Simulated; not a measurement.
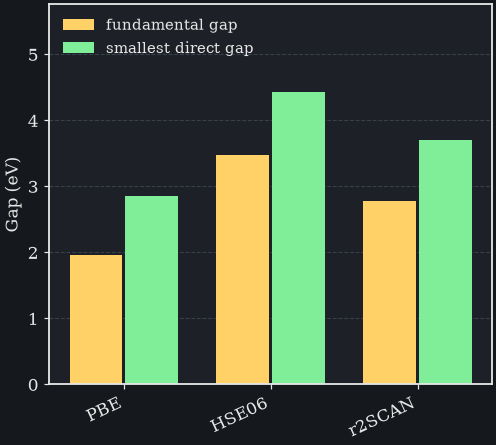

Gaps of MgO, space group P4/mmm (No. 123), 2 atoms in the cell, CsCl type, uniaxial (x) strain +4.9%, at several levels of theory on one cell (plane waves and PAW; edges over the mesh and the special points).

Q: How does the gap depend on the level, and does its kind change?

A: In rising order: PBE 1.96 eV, r2SCAN 2.78 eV and HSE06 3.47 eV. It is indirect at every level.

Run times: 3 timed runs behind this (inputs of 2 atoms) needed 0.45 to 4.6 s of wall time each, on 4 threads (processor not recorded). The program was a development build.
